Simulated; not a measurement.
# HgO: how the settings move a single-point run

Aim: see which settings change the result for HgO, by how much, and at what cost. The cell is built on a prototype (rocksalt) and needn't be the phase found in nature.

Computed with an electronic-structure code (reference: DFT, PBEsol, plane waves, PAW, unless a step's input says otherwise).

2 further runs of the same task are left out: 1 for a known fault of the program, 1 that didn't finish.

### Step 1. Starting point

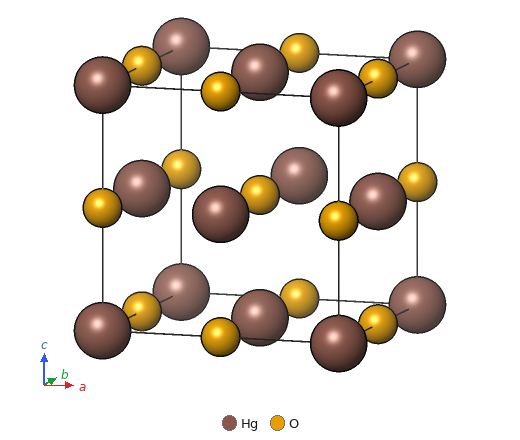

The starting structure, seen slightly off an axis (mercury brown, oxygen amber). Atoms on the faces are drawn again on the opposite ones. The cell drawn here is the conventional one.

As a file:

```cif
data_structure
_symmetry_space_group_name_H-M 'Fm-3m'
_symmetry_Int_Tables_number 225
_cell_length_a 4.8567
_cell_length_b 4.8567
_cell_length_c 4.8567
_cell_angle_alpha 90.000
_cell_angle_beta 90.000
_cell_angle_gamma 90.000
_cell_volume 114.56
loop_
_atom_site_label
_atom_site_type_symbol
_atom_site_symmetry_multiplicity
_atom_site_Wyckoff_symbol
_atom_site_fract_x
_atom_site_fract_y
_atom_site_fract_z
_atom_site_occupancy
Hg1 Hg 4 a 0.00000 0.00000 0.00000 1
O1 O 4 b 0.50000 0.00000 0.00000 1
```

### Step 2. Baseline

input.yaml reads:

```yaml
crystal:
  lattice:
    - [0.0, 2.4283474775, 2.4283474775]
    - [2.4283474775, 0.0, 2.4283474775]
    - [2.4283474775, 2.4283474775, 0.0]
  atoms:
    - { symbol: Hg, position: [0.0, 0.0, 0.0] }
    - { symbol: O, position: [0.5, 0.5, 0.5] }
kpoints:
  mp_grid: { grid: [6, 6, 6] }
hamiltonian:
  xc: pbesol
scf:
  occupations: { method: fermi_dirac, width: 0.02 }
  n_extra_bands: 4
output:
  forces: true
  stress: true
  eigenvalues: true
```

Launch:

```
$ dft run input.yaml --threads 4 --pin off --max-ram 3686MiB --backend cpu --events-out ev --progress --plain --runs-dir out
```

The log of the run:

```text
Warning: RAYON_NUM_THREADS=4 ignored (pool sized by the plan → 4); use --threads N
scf.n_extra_bands = 4 over 13 filled bands (N_el = 26.0): the run solves 17 bands
Engine: dft, aarch64-unknown-linux-gnu
Pseudopotentials: kind: paw
Pseudopotential: Hg, paw, valence charge 20, recommended cutoff 420 eV (normal), Hg.paw
Pseudopotential: O, paw, valence charge 6, recommended cutoff 420 eV (normal), O.paw
Functional definition: PBEsol
  exchange = pbesol_x
  correlation = pbesol_c
Crystal: 2 atoms, lattice volume = 28.639 Å³
Basis set: ecut = 420 eV, 537 PW (Γ), exchange–correlation on 48×48×48 points (8 copies of the dense FFT grid, shifted against one another)
Bands: 17, of which v1, the nominal top of the filled ones, is band 13 counted from 1 (12 counted from 0)
Symmetry: 48 space group operations
Space group: Fm-3m (ITA 225), of the structure as read, at distance tolerance 3.1e-5 Å
k-points: 16 of 216
Non-local potential: Hg, projectors of the file, l = 0: 3, l = 1: 2, l = 2: 2, l = 3: 1
Non-local potential: O, projectors of the file, l = 0: 2, l = 1: 2, l = 2: 1
PAW form: soft (Blöchl's): semilocal exchange-correlation on the pseudo side does not see the compensation charge
PAW frozen core: Hg, regenerated for the run's functional, and the local potential with it (the file was generated under x = pbe(κ = 0.804, μ = 0.2195149727645171), c = pbe(β = 0.06672455060314922))
PAW frozen core: O, regenerated for the run's functional, and the local potential with it (the file was generated under x = pbe(κ = 0.804, μ = 0.2195149727645171), c = pbe(β = 0.06672455060314922))
PAW one-centre angular grid: Hg, 590 points (default); XC on 64 Gauss nodes
PAW one-centre angular grid: O, 110 points (default); XC on 64 Gauss nodes
Initial density: superposition of atomic densities (neutral atoms: chi_scale 0, normalization atom), corrected by the library's trained network
Initial wavefunctions: pseudopotential atomic-orbital guess
Functional: x = pbesol(κ = 0.804, μ = 0.12345679012345678), c = pbesol(β = 0.046)
SCF iter   1: F=—  HF=-14226.737161 eV  |F-HF|=—  |Δ(HF+E_count)|=         —  Δρ=1.48e-2  dr2=5.46e-2  ethr=1.77e-3  ⟨swp⟩=5.2  Hψ=1229  notcnv=0
preconditioner: auto → none  [insulator: Δε(μ)=0.076 eV  Ē_g=13.614 eV  σ=0.020 eV  W_gap=0.73  n_scr=14 (ndim 8)  ℏωp=29.4 eV  f_vac=0.003  D(μ)=1.53/eV (n_scr^D=14)  ε∞_Penn≈5.7]
SCF iter   2: F=—  HF=-14226.725536 eV  |F-HF|=—  |Δ(HF+E_count)|=   1.16e-2  Δρ=5.27e-3  dr2=7.92e-3  ethr=2.10e-4  ⟨swp⟩=2.0  Hψ=457  notcnv=0
SCF iter   3: F=—  HF=-14226.723942 eV  |F-HF|=—  |Δ(HF+E_count)|=   1.59e-3  Δρ=7.36e-4  dr2=9.16e-5  ethr=3.04e-5  ⟨swp⟩=2.0  Hψ=415  notcnv=0
SCF iter   4: F=—  HF=-14226.723935 eV  |F-HF|=—  |Δ(HF+E_count)|=   6.84e-6  Δρ=2.47e-4  dr2=7.65e-6  ethr=3.52e-7  ⟨swp⟩=2.2  Hψ=396  notcnv=0
SCF iter   5: F=—  HF=-14226.723938 eV  |F-HF|=—  |Δ(HF+E_count)|=   3.14e-6  Δρ=2.81e-5  dr2=1.64e-7  ethr=2.94e-8  ⟨swp⟩=2.6  Hψ=440  notcnv=0
SCF iter   6: F=-14226.723938 eV  HF=-14226.723938 eV  |F-HF|=4.53e-9  |Δ(HF+E_count)|=   3.06e-9  Δρ=5.32e-6  dr2=5.57e-9  ethr=3.85e-10  ⟨swp⟩=5.1  Hψ=1144  notcnv=0
SCF 1 converged in 6 iterations: F = -14226.723938 eV  dr2 = 5.57e-9
SCF converged after 6 iterations
Free energy (F): -14226.723938 eV
Harris-Foulkes:  -14226.723938 eV  (|F-HF|=4.53e-9)
Internal energy: -14226.721457 eV  (E = F + TS)
E sigma→0 (E₀):  -14226.722698 eV
Entropy (-TS):   -0.002481 eV (-1.240 meV/atom)
Fermi energy:    13.075690 eV
--- Per-component energies (eV) ---
  E_band       = -361.658946
  E_kinetic    = 773.788806
  E_local      = -2637.585004  (includes V_loc(G=0)·N_el)
  E_nonlocal   = 127.657090
  E_hartree    = 1102.121317
  E_xc         = -289.717493
  E_vxc        = -352.481140  (∫ρ·V_xc dr)
  E_paw        = -9952.214846  (= ΣΔE_a)
  E_vpaw       = -477.281272  (= ΣTr[D̂ρ^β])
  E_aug_tail   = 0.003090  (compensation charges beyond the density's cutoff)
  E_ewald      = -3351.138355
  E_core_change = 0.363939  (= ΣΔE_core)
  E_smearing   = -0.002481  (= −TS)
  E_closure    = -0.000000  (closes the sum)
  Σ components = -14226.723938   (vs F -14226.723938, Δ=0.00e0)
--- Forces (eV/Å), atoms counted from 1 ---
  atom   1  Hg    -0.00000000     0.00000000     0.00000000
  atom   2  O      0.00000000    -0.00000000     0.00000000
  max |Σ_I F_I| component: 1.30e-29 eV/Å
--- Stress (GPa, compression-positive) ---
       -1.992926       0.000000       0.000000
        0.000000      -1.992926       0.000000
        0.000000       0.000000      -1.992926
  P = ⅓ Tr σ = -1.9929 GPa (-19.929 kbar)
--- Band table (eV; the first three rows and the last of 16) ---
  k-point 0: bands = ["-100.2437", "-48.6822", "-48.6822", "-48.6822", "-4.5878", "7.4523", "7.4523", "7.4523", "7.8455", "7.8455", "10.4920", "11.1052", "11.1052", "11.1052", "26.2472", "29.7249", "29.7249"]
  k-point 1: bands = ["-100.2436", "-48.6860", "-48.6828", "-48.6828", "-4.4153", "7.1561", "7.3314", "7.3314", "7.7088", "7.7088", "9.2210", "11.6850", "11.6850", "13.0259", "24.2695", "27.3161", "27.3161"]
  k-point 2: bands = ["-100.2434", "-48.6936", "-48.6840", "-48.6840", "-4.0452", "6.1364", "6.7536", "6.7536", "8.0167", "8.0167", "9.1821", "12.6532", "12.6532", "15.1282", "20.1938", "24.8286", "24.8286"]
  k-point 15: bands = ["-100.2432", "-48.6944", "-48.6903", "-48.6883", "-3.9274", "6.9415", "7.1405", "7.4480", "8.4061", "8.4456", "9.6319", "10.2263", "10.7711", "15.6881", "20.5580", "21.9509", "23.3223"]
```

Run time: 0.38 s. Hardware: 4 threads of Arm Neoverse V1, shared host; peak memory 0.28 GiB.

### Step 3. Changing settings: occupations.method cold, occupations.width 0.5

Changes to input.yaml since step 2:

```diff
@@ -13,3 +13,3 @@
 scf:
-  occupations: { method: fermi_dirac, width: 0.02 }
+  occupations: { method: cold, width: 0.5 }
   n_extra_bands: 4
```

Launch:

```
$ dft run input.yaml --threads 4 --pin off --max-ram 3686MiB --backend cpu --events-out ev --progress --plain --runs-dir out
```

The log of the run:

```text
Warning: RAYON_NUM_THREADS=4 ignored (pool sized by the plan → 4); use --threads N
scf.n_extra_bands = 4 over 13 filled bands (N_el = 26.0): the run solves 17 bands
[... 7 set-up lines as earlier in the session ...]
Crystal: 2 atoms, lattice volume = 28.639 Å³
Basis set: ecut = 420 eV, 537 PW (Γ), exchange–correlation on 48×48×48 points (8 copies of the dense FFT grid, shifted against one another)
Bands: 17, of which v1, the nominal top of the filled ones, is band 13 counted from 1 (12 counted from 0)
[... 2 set-up lines as earlier in the session ...]
k-points: 16 of 216
[... 10 set-up lines as earlier in the session ...]
SCF iter   1: F=—  HF=-14226.727140 eV  |F-HF|=—  |Δ(HF+E_count)|=         —  Δρ=1.49e-2  dr2=5.44e-2  ethr=1.77e-3  ⟨swp⟩=4.7  Hψ=1115  notcnv=0
preconditioner: auto → none  [insulator: Δε(μ)=0.700 eV  Ē_g=13.662 eV  σ=0.500 eV  W_gap=0.50  n_scr=14 (ndim 8)  ℏωp=29.4 eV  f_vac=0.003  D(μ)=0.58/eV (n_scr^D=0)  ε∞_Penn≈5.6]
SCF iter   2: F=—  HF=-14226.715862 eV  |F-HF|=—  |Δ(HF+E_count)|=   1.13e-2  S|Δr|=    0.00e0  Δρ=5.44e-3  dr2=8.31e-3  ethr=2.09e-4  ⟨swp⟩=1.1  Hψ=401  notcnv=0
SCF iter   3: F=—  HF=-14226.714174 eV  |F-HF|=—  |Δ(HF+E_count)|=   1.69e-3  S|Δr|=    0.00e0  Δρ=7.34e-4  dr2=9.49e-5  ethr=3.20e-5  ⟨swp⟩=2.0  Hψ=355  notcnv=0
SCF iter   4: F=—  HF=-14226.714157 eV  |F-HF|=—  |Δ(HF+E_count)|=   1.73e-5  S|Δr|=    0.00e0  Δρ=2.43e-4  dr2=7.42e-6  ethr=3.65e-7  ⟨swp⟩=2.1  Hψ=374  notcnv=0
SCF iter   5: F=-14226.714160 eV  HF=-14226.714160 eV  |F-HF|=4.27e-8  |Δ(HF+E_count)|=   3.04e-6  S|Δr|=    0.00e0  Δρ=2.32e-5  dr2=8.39e-8  ethr=3.85e-10  ⟨swp⟩=4.0  Hψ=1387  notcnv=0
SCF 1 converged in 5 iterations: F = -14226.714160 eV  dr2 = 8.39e-8
SCF converged after 5 iterations
Stability not checked: this state was not tested for a lower state beside it, because cold or Methfessel-Paxton smearing, or corrected tetrahedra, fill the levels in a way that the test cannot read (fill_not_monotonic; see scf.lower_state_search)
Free energy (F): -14226.714160 eV
Harris-Foulkes:  -14226.714160 eV  (|F-HF|=4.27e-8)
Internal energy: -14226.757865 eV  (E = F + TS)
E sigma→0 (E₀):  -14226.728728 eV
Entropy (-TS):   0.043705 eV (21.852 meV/atom)
Fermi energy:    13.190728 eV
--- Per-component energies (eV) ---
  E_band       = -361.525603
  E_kinetic    = 773.755717
  E_local      = -2637.754216  (includes V_loc(G=0)·N_el)
  E_nonlocal   = 127.680454
  E_hartree    = 1102.259689
  E_xc         = -289.696708
  E_vxc        = -352.454489  (∫ρ·V_xc dr)
  E_paw        = -9952.231476  (= ΣΔE_a)
  E_vpaw       = -477.288749  (= ΣTr[D̂ρ^β])
  E_aug_tail   = 0.003091  (compensation charges beyond the density's cutoff)
  E_ewald      = -3351.138355
  E_core_change = 0.363939  (= ΣΔE_core)
  E_smearing   = 0.043705  (= −TS)
  E_closure    = -0.000000  (closes the sum)
  Σ components = -14226.714160   (vs F -14226.714160, Δ=0.00e0)
--- Forces (eV/Å), atoms counted from 1 ---
  atom   1  Hg    -0.00000000     0.00000000     0.00000000
  atom   2  O      0.00000000    -0.00000000    -0.00000000
  max |Σ_I F_I| component: 1.41e-29 eV/Å
--- Stress (GPa, compression-positive) ---
       -2.268502       0.000000       0.000000
        0.000000      -2.268502      -0.000000
        0.000000      -0.000000      -2.268502
  P = ⅓ Tr σ = -2.2685 GPa (-22.685 kbar)
--- Band table (eV; the first three rows and the last of 16) ---
  k-point 0: bands = ["-100.2319", "-48.6716", "-48.6716", "-48.6716", "-4.5864", "7.4588", "7.4588", "7.4588", "7.8533", "7.8533", "10.4940", "11.1063", "11.1063", "11.1063", "26.2483", "29.7275", "29.7275"]
  k-point 1: bands = ["-100.2318", "-48.6754", "-48.6722", "-48.6722", "-4.4139", "7.1617", "7.3379", "7.3379", "7.7158", "7.7158", "9.2234", "11.6871", "11.6871", "13.0275", "24.2715", "27.3183", "27.3183"]
  k-point 2: bands = ["-100.2316", "-48.6829", "-48.6734", "-48.6734", "-4.0438", "6.1401", "6.7595", "6.7595", "8.0237", "8.0237", "9.1865", "12.6563", "12.6563", "15.1298", "20.1957", "24.8305", "24.8305"]
  k-point 15: bands = ["-100.2314", "-48.6838", "-48.6797", "-48.6777", "-3.9258", "6.9471", "7.1462", "7.4530", "8.4132", "8.4534", "9.6350", "10.2281", "10.7749", "15.6906", "20.5596", "21.9529", "23.3241"]
```

It took 0.38 s on 4 threads of Arm Neoverse V1, shared host; peak memory 0.28 GiB.

Changing the smearing moves the energy by -3.0 meV/atom (σ→0 values). Cost: 5 SCF cycles against 6.

### Step 4. Changed: preconditioner none

Changes to input.yaml since step 2:

```diff
@@ -15,2 +15,3 @@
   n_extra_bands: 4
+  mixing: { preconditioner: none }
 output:
```

Launch:

```
$ dft run input.yaml --threads 4 --pin off --max-ram 3686MiB --backend cpu --events-out ev --progress --plain --runs-dir out
```

The log of the run:

```text
Warning: RAYON_NUM_THREADS=4 ignored (pool sized by the plan → 4); use --threads N
scf.n_extra_bands = 4 over 13 filled bands (N_el = 26.0): the run solves 17 bands
[... 7 set-up lines as earlier in the session ...]
Crystal: 2 atoms, lattice volume = 28.639 Å³
Basis set: ecut = 420 eV, 537 PW (Γ), exchange–correlation on 48×48×48 points (8 copies of the dense FFT grid, shifted against one another)
Bands: 17, of which v1, the nominal top of the filled ones, is band 13 counted from 1 (12 counted from 0)
[... 2 set-up lines as earlier in the session ...]
k-points: 16 of 216
[... 10 set-up lines as earlier in the session ...]
SCF iter   1: F=—  HF=-14226.737161 eV  |F-HF|=—  |Δ(HF+E_count)|=         —  Δρ=1.48e-2  dr2=5.46e-2  ethr=1.77e-3  ⟨swp⟩=5.2  Hψ=1229  notcnv=0
SCF iter   2: F=—  HF=-14226.732277 eV  |F-HF|=—  |Δ(HF+E_count)|=   4.88e-3  Δρ=1.15e-2  dr2=3.55e-2  ethr=2.10e-4  ⟨swp⟩=2.1  Hψ=609  notcnv=0
SCF iter   3: F=—  HF=-14226.724010 eV  |F-HF|=—  |Δ(HF+E_count)|=   8.27e-3  Δρ=1.51e-3  dr2=4.92e-4  ethr=1.36e-4  ⟨swp⟩=2.1  Hψ=443  notcnv=0
SCF iter   4: F=—  HF=-14226.723933 eV  |F-HF|=—  |Δ(HF+E_count)|=   7.64e-5  Δρ=5.14e-4  dr2=3.58e-5  ethr=1.89e-6  ⟨swp⟩=1.9  Hψ=390  notcnv=0
SCF iter   5: F=—  HF=-14226.723938 eV  |F-HF|=—  |Δ(HF+E_count)|=   4.46e-6  Δρ=3.97e-5  dr2=2.42e-7  ethr=1.38e-7  ⟨swp⟩=2.0  Hψ=472  notcnv=0
SCF iter   6: F=-14226.723938 eV  HF=-14226.723938 eV  |F-HF|=5.43e-9  |Δ(HF+E_count)|=   2.15e-7  Δρ=8.41e-6  dr2=1.09e-8  ethr=3.85e-10  ⟨swp⟩=5.1  Hψ=1173  notcnv=0
SCF 1 converged in 6 iterations: F = -14226.723938 eV  dr2 = 1.09e-8
SCF converged after 6 iterations
Free energy (F): -14226.723938 eV
Harris-Foulkes:  -14226.723938 eV  (|F-HF|=5.43e-9)
Internal energy: -14226.721457 eV  (E = F + TS)
E sigma→0 (E₀):  -14226.722698 eV
Entropy (-TS):   -0.002481 eV (-1.240 meV/atom)
Fermi energy:    13.075690 eV
--- Per-component energies (eV) ---
  E_band       = -361.657774
  E_kinetic    = 773.788748
  E_local      = -2637.583371  (includes V_loc(G=0)·N_el)
  E_nonlocal   = 127.656671
  E_hartree    = 1102.119847
  E_xc         = -289.717539
  E_vxc        = -352.481204  (∫ρ·V_xc dr)
  E_paw        = -9952.214486  (= ΣΔE_a)
  E_vpaw       = -477.280965  (= ΣTr[D̂ρ^β])
  E_aug_tail   = 0.003090  (compensation charges beyond the density's cutoff)
  E_ewald      = -3351.138355
  E_core_change = 0.363939  (= ΣΔE_core)
  E_smearing   = -0.002481  (= −TS)
  E_closure    = 0.000000  (closes the sum)
  Σ components = -14226.723938   (vs F -14226.723938, Δ=0.00e0)
--- Forces (eV/Å), atoms counted from 1 ---
  atom   1  Hg    -0.00000000     0.00000000     0.00000000
  atom   2  O      0.00000000    -0.00000000    -0.00000000
  max |Σ_I F_I| component: 1.56e-29 eV/Å
--- Stress (GPa, compression-positive) ---
       -1.993220       0.000000       0.000000
        0.000000      -1.993220      -0.000000
        0.000000      -0.000000      -1.993220
  P = ⅓ Tr σ = -1.9932 GPa (-19.932 kbar)
--- Band table (eV; the first three rows and the last of 16) ---
  k-point 0: bands = ["-100.2436", "-48.6821", "-48.6821", "-48.6821", "-4.5878", "7.4523", "7.4523", "7.4523", "7.8456", "7.8456", "10.4921", "11.1051", "11.1051", "11.1051", "26.2472", "29.7250", "29.7250"]
  k-point 1: bands = ["-100.2435", "-48.6859", "-48.6827", "-48.6827", "-4.4153", "7.1562", "7.3314", "7.3314", "7.7089", "7.7089", "9.2210", "11.6850", "11.6850", "13.0259", "24.2696", "27.3161", "27.3161"]
  k-point 2: bands = ["-100.2433", "-48.6935", "-48.6839", "-48.6839", "-4.0452", "6.1364", "6.7537", "6.7537", "8.0167", "8.0167", "9.1821", "12.6532", "12.6532", "15.1282", "20.1938", "24.8286", "24.8286"]
  k-point 15: bands = ["-100.2431", "-48.6943", "-48.6903", "-48.6882", "-3.9274", "6.9416", "7.1405", "7.4480", "8.4061", "8.4457", "9.6319", "10.2262", "10.7711", "15.6881", "20.5580", "21.9510", "23.3223"]
```

Run time: 0.39 s. Hardware: 4 threads of Arm Neoverse V1, shared host; peak memory 0.27 GiB.

Energy and cycle count are those of the reference, so the change (mixing) left the result and the number of cycles as they were.

### Step 5. Changing settings: ecutwfc 200

Changes to input.yaml since step 2:

```diff
@@ -19 +19,3 @@
   eigenvalues: true
+basis:
+  ecutwfc: 200
```

Launch:

```
$ dft run input.yaml --threads 4 --pin off --max-ram 3686MiB --backend cpu --events-out ev --progress --plain --runs-dir out
```

The log of the run:

```text
Warning: basis.ecutwfc = 200 eV is below the records' recommended 420 eV, and the density's cutoff is lower with it unless basis.ecutrho_ratio is high enough to keep the records' density cutoff: compare with a run at a higher cutoff
Warning: RAYON_NUM_THREADS=4 ignored (pool sized by the plan → 4); use --threads N
scf.n_extra_bands = 4 over 13 filled bands (N_el = 26.0): the run solves 17 bands
[... 7 set-up lines as earlier in the session ...]
Crystal: 2 atoms, lattice volume = 28.639 Å³
Basis set: ecut = 200 eV, 169 PW (Γ), exchange–correlation on 32×32×32 points (8 copies of the dense FFT grid, shifted against one another)
Bands: 17, of which v1, the nominal top of the filled ones, is band 13 counted from 1 (12 counted from 0)
[... 2 set-up lines as earlier in the session ...]
k-points: 16 of 216
[... 10 set-up lines as earlier in the session ...]
SCF iter   1: F=—  HF=-14212.043707 eV  |F-HF|=—  |Δ(HF+E_count)|=         —  Δρ=1.72e-1  dr2=4.31e0  ethr=1.77e-3  ⟨swp⟩=4.7  Hψ=1154  notcnv=0
preconditioner: auto → none  [insulator: Δε(μ)=0.171 eV  Ē_g=13.708 eV  σ=0.020 eV  W_gap=0.83  n_scr=14 (ndim 8)  ℏωp=29.4 eV  f_vac=0.000  D(μ)=1.55/eV (n_scr^D=14)  ε∞_Penn≈5.6]
SCF iter   2: F=—  HF=-14210.422826 eV  |F-HF|=—  |Δ(HF+E_count)|=    1.62e0  Δρ=6.58e-2  dr2=5.73e-1  ethr=1.77e-3  ⟨swp⟩=2.0  Hψ=672  notcnv=0
SCF iter   3: F=—  HF=-14210.247070 eV  |F-HF|=—  |Δ(HF+E_count)|=   1.76e-1  Δρ=1.18e-2  dr2=1.07e-2  ethr=1.77e-3  ⟨swp⟩=2.0  Hψ=487  notcnv=0
SCF iter   4: F=—  HF=-14210.246764 eV  |F-HF|=—  |Δ(HF+E_count)|=   3.05e-4  Δρ=2.24e-3  dr2=6.42e-4  ethr=4.10e-5  ⟨swp⟩=2.0  Hψ=550  notcnv=0
SCF iter   5: F=—  HF=-14210.246883 eV  |F-HF|=—  |Δ(HF+E_count)|=   1.19e-4  Δρ=1.26e-4  dr2=2.56e-6  ethr=2.47e-6  ⟨swp⟩=1.5  Hψ=296  notcnv=0
SCF iter   6: F=—  HF=-14210.247300 eV  |F-HF|=—  |Δ(HF+E_count)|=   4.17e-4  Δρ=3.93e-5  dr2=2.70e-7  ethr=3.85e-10  ⟨swp⟩=6.4  Hψ=1244  notcnv=0
SCF iter   7: F=-14210.247300 eV  HF=-14210.247300 eV  |F-HF|=3.35e-9  |Δ(HF+E_count)|=   3.90e-8  Δρ=4.08e-6  dr2=4.43e-9  ethr=3.85e-10  ⟨swp⟩=3.4  Hψ=748  notcnv=0
SCF 1 converged in 7 iterations: F = -14210.247300 eV  dr2 = 4.43e-9
SCF converged after 7 iterations
Free energy (F): -14210.247300 eV
Harris-Foulkes:  -14210.247300 eV  (|F-HF|=3.35e-9)
Internal energy: -14210.245757 eV  (E = F + TS)
E sigma→0 (E₀):  -14210.246528 eV
Entropy (-TS):   -0.001544 eV (-0.772 meV/atom)
Fermi energy:    13.164401 eV
--- Per-component energies (eV) ---
  E_band       = -386.248082
  E_kinetic    = 814.297314
  E_local      = -2589.565959  (includes V_loc(G=0)·N_el)
  E_nonlocal   = 82.557296
  E_hartree    = 1064.301717
  E_xc         = -300.290520
  E_vxc        = -366.273841  (∫ρ·V_xc dr)
  E_paw        = -9930.790154  (= ΣΔE_a)
  E_vpaw       = -455.882189  (= ΣTr[D̂ρ^β])
  E_aug_tail   = 0.018966  (compensation charges beyond the density's cutoff)
  E_ewald      = -3351.138355
  E_core_change = 0.363939  (= ΣΔE_core)
  E_smearing   = -0.001544  (= −TS)
  E_closure    = -0.000000  (closes the sum)
  Σ components = -14210.247300   (vs F -14210.247300, Δ=0.00e0)
--- Forces (eV/Å), atoms counted from 1 ---
  atom   1  Hg    -0.00000000     0.00000000    -0.00000000
  atom   2  O      0.00000000    -0.00000000    -0.00000000
  max |Σ_I F_I| component: 1.85e-29 eV/Å
--- Stress (GPa, compression-positive) ---
      -26.342974      -0.000000       0.000000
       -0.000000     -26.342974      -0.000000
        0.000000      -0.000000     -26.342974
  P = ⅓ Tr σ = -26.3430 GPa (-263.430 kbar)
--- Band table (eV; the first three rows and the last of 16) ---
  k-point 0: bands = ["-103.3815", "-50.7937", "-50.7937", "-50.7937", "-5.5067", "7.3111", "7.3111", "7.3111", "7.4743", "7.4743", "10.2810", "11.7007", "11.7007", "11.7007", "26.4271", "30.7723", "30.7723"]
  k-point 1: bands = ["-103.3776", "-50.8071", "-50.7894", "-50.7894", "-5.3638", "7.0783", "7.1397", "7.1397", "7.4109", "7.4109", "9.1989", "12.1644", "12.1644", "13.1976", "24.9322", "28.1385", "28.3571"]
  k-point 2: bands = ["-103.4058", "-50.9765", "-50.8200", "-50.8200", "-5.0581", "5.9692", "6.6894", "6.6894", "7.4688", "7.4688", "9.0350", "12.7970", "12.7970", "15.0497", "20.2949", "25.5351", "25.5351"]
  k-point 15: bands = ["-103.4205", "-50.9657", "-50.9012", "-50.8520", "-4.9809", "6.6693", "6.9656", "7.2747", "7.7417", "7.7779", "9.6078", "10.1520", "10.6204", "15.8316", "21.0447", "22.4499", "23.9230"]
```

It took 0.35 s on 4 threads of Arm Neoverse V1, shared host; peak memory 0.26 GiB.

Changing the cutoff moves the energy by +8.24 eV/atom, and the pressure goes from -2.0 to -26.3 GPa. The lower cutoff gives the higher energy: the smaller basis describes the state less well. The log warns that the cutoff is under what these potentials recommend, so the shift is basis error.

(Continued in part 2 of 2.)
